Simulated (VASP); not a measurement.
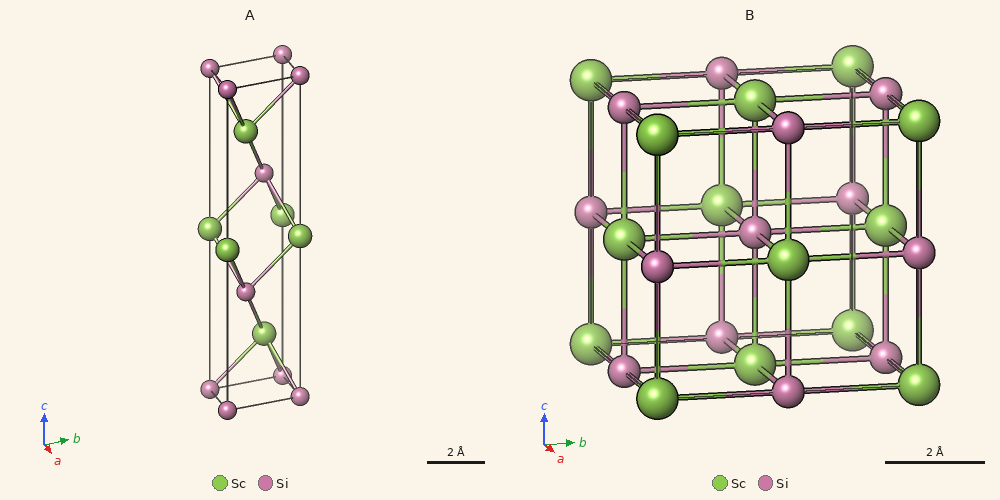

Two structures of ScSi, each relaxed (cell and atoms) at zero pressure; conventional cells in solid outline, small ones repeated, each panel with its own scale. Alike in all runs: VASP 6.6.1; functional PBE; VASP's PAW PBE potentials, release 64 (Sc_sv, Si); cutoff 600 eV; occupations gaussian, width 0.05 eV; no spin polarisation; no spin-orbit coupling. The k meshes have like spacings.

Give the type and space group of each panel.

A: 6 atoms a cell on a rhombohedral (trigonal R) lattice, R-3m; B: rock salt (NaCl type), Fm-3m.

Which of these is lowest in energy, and how far above it do the others lie?

A, then B (+64 meV/atom), static energies at zero smearing.

Collect the results in a table.

| panel | space group | E − E(lowest) (meV/atom) | volume (Å³/atom) |
| --- | --- | --- | --- |
| A | R-3m | 0 | 19.4 |
| B | Fm-3m | 64 | 20.3 |

The starts are database entries or structure types tried for this composition, and the most stable form need not be among them.

Cost: of two timed runs behind this (PBE cell relaxation; inputs of 2 atoms), the shorter took 42 s of wall time and the longer 5.8 min, on one MPI rank of AMD EPYC 7R43 (Zen 3) or Intel Xeon Platinum 8259CL (Skylake/Cascade Lake). Launch command: `mpirun -np 1 vasp_std > vasp.out`. The hosts were shared with other jobs.
